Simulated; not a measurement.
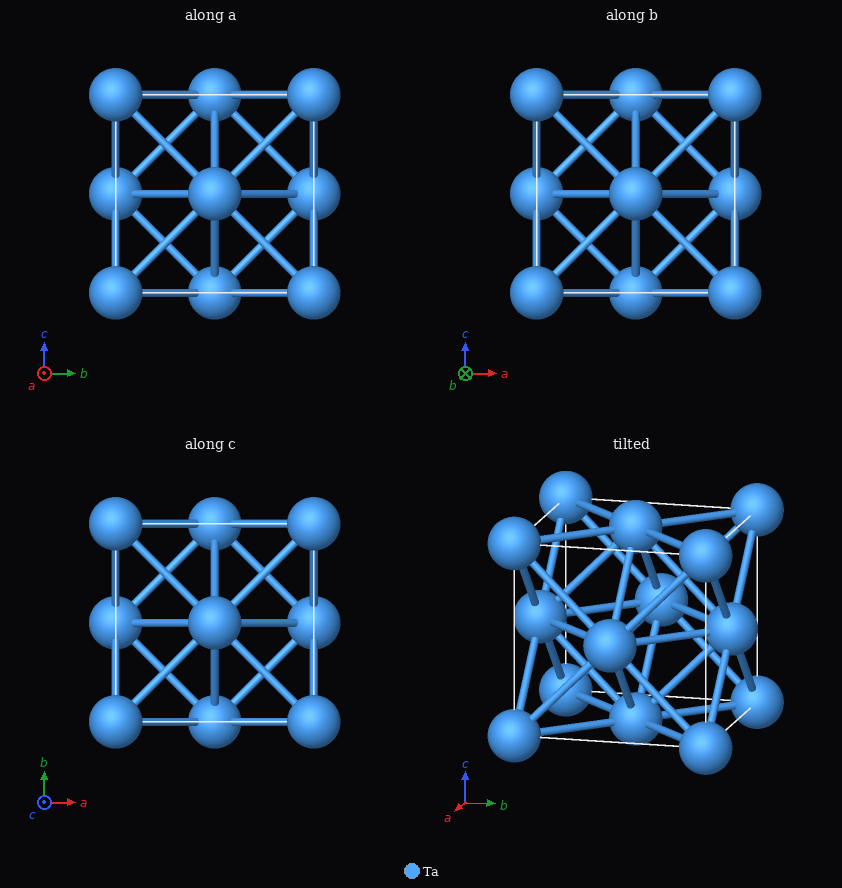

Shown here is a ball-and-stick view of the crystal, taken along the a axis, along the b axis, along the c axis and slightly off an axis. The wireframe shows the conventional unit cell.

Lattice parameters: a = 4.166 Å, b = 4.166 Å, c = 4.166 Å, α = 90.00°, β = 90.00°, γ = 90.00°. Put a along x and b in the xy plane.

### Record the structure as a POSCAR file.

```
Ta
1.0
     4.166    0.000    0.000
     0.000    4.166    0.000
     0.000    0.000    4.166
Ta
4
Direct
  0.0000 0.0000 0.0000
  0.0000 0.5000 0.5000
  0.5000 0.0000 0.5000
  0.5000 0.5000 0.0000
```

Its origin is a structure type filled with this element by a generator (whether the element takes this form wasn't checked). Earlier steps of the study may have refined or changed the cell and positions. It was run through an electronic-structure code as a DFT input.

At this level of theory the cell isn't at rest (compressed, at 8 GPa), so its distances can differ from those at equilibrium, the more so the softer the solid.

Run time: the PBE equation of state behind this took 3.3 s on one thread of Intel Xeon Platinum 8259CL (Skylake/Cascade Lake). Launch command: `dft run input.yaml --threads 1 --pin off --max-ram 3584MiB --backend cpu --events-out ev --progress --plain --runs-dir out`. The host was shared, and the program was a development build.
